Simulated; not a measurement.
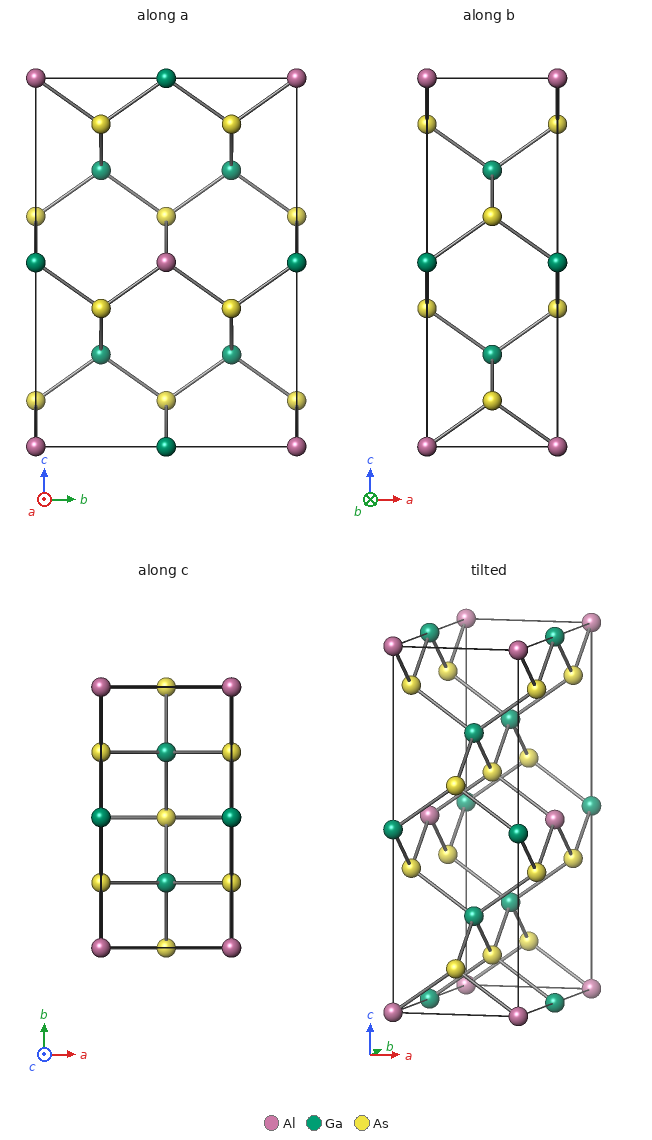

View along the a axis, along the b axis, along the c axis and slightly off an axis, drawn as a ball-and-stick model. The conventional unit cell is drawn as a box.

Lattice parameters: a = 4.0123 Å, b = 8.0206 Å, c = 11.3293 Å, α = 90.000°, β = 90.000°, γ = 90.000°.

Convert the drawing into a CIF in P1 with every atom of the cell.

```cif
data_structure
_symmetry_space_group_name_H-M 'P 1'
_symmetry_Int_Tables_number 1
_cell_length_a 4.0123
_cell_length_b 8.0206
_cell_length_c 11.3293
_cell_angle_alpha 90.000
_cell_angle_beta 90.000
_cell_angle_gamma 90.000
_cell_volume 364.59
loop_
_atom_site_label
_atom_site_type_symbol
_atom_site_fract_x
_atom_site_fract_y
_atom_site_fract_z
_atom_site_occupancy
Al1 Al 0.0000 0.5000 0.5004 1
Ga1 Ga 0.5000 0.2504 0.7500 1
Ga2 Ga 0.5000 0.7496 0.7500 1
Ga3 Ga 0.0000 0.5000 0.9997 1
As1 As 0.5000 0.5000 0.6247 1
As2 As 0.0000 0.2496 0.8751 1
As3 As 0.0000 0.7504 0.8751 1
As4 As 0.5000 0.5000 0.1249 1
Al2 Al 0.0000 0.0000 0.0004 1
Ga4 Ga 0.5000 0.7504 0.2500 1
Ga5 Ga 0.5000 0.2496 0.2500 1
Ga6 Ga 0.0000 0.0000 0.4997 1
As5 As 0.5000 0.0000 0.1247 1
As6 As 0.0000 0.7496 0.3751 1
As7 As 0.0000 0.2504 0.3751 1
As8 As 0.5000 0.0000 0.6249 1
```

Origin of the cell: a structure type filled with these elements by a generator (whether the compound takes this form wasn't checked). Earlier steps of the study, as a rule a relaxation of our own, may have changed the cell and positions, so they can lie some per cent off the listed ones. A calculation with the program used it as input.
